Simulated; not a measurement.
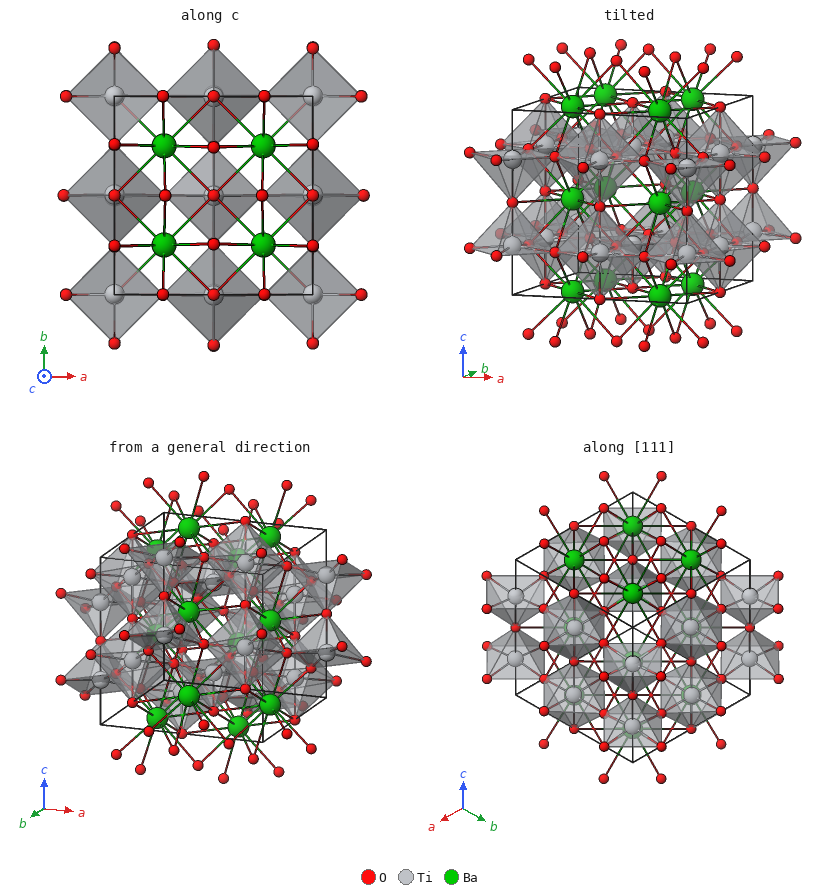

Crystal structure, polyhedral style, seen along the c axis, slightly off an axis, from a general direction and along [111]. The frame is the drawn cell (a repeat of the simulation cell); atoms at its boundary are shown with their periodic copies. A few atoms beyond the faces are included.

Cell constants: a = 8.01 Å, b = 8.01 Å, c = 8.01 Å, α = 90.00°, β = 90.00°, γ = 90.00°.

The composition is Ba4Ti4O11.

Q: To which atoms is each O bonded?

A: Each O has four Ba and two Ti in a distorted octahedral arrangement (about 2.8 to 2.9 Å to Ba, 1.9 to 2.1 Å to Ti).

Q: What are the neighbours of Ba?

A: Each Ba has eleven O at about 2.8 to 2.9 Å.

Q: Describe the connectivity.

A: The bonds build a three-dimensional framework.

Origin of the cell: a structure as deposited in the Crystallography Open Database, repeated into a supercell with a point defect put in. Earlier steps of the study may have refined or changed the cell and positions. A calculation with the program used it as input.

The run behind this (19 atoms in its input) took 54 s of wall time on 4 threads of Intel Xeon Platinum 8488C (Sapphire Rapids), with a peak memory of 1.8 GiB. The host was shared with other jobs. The program was a development build.
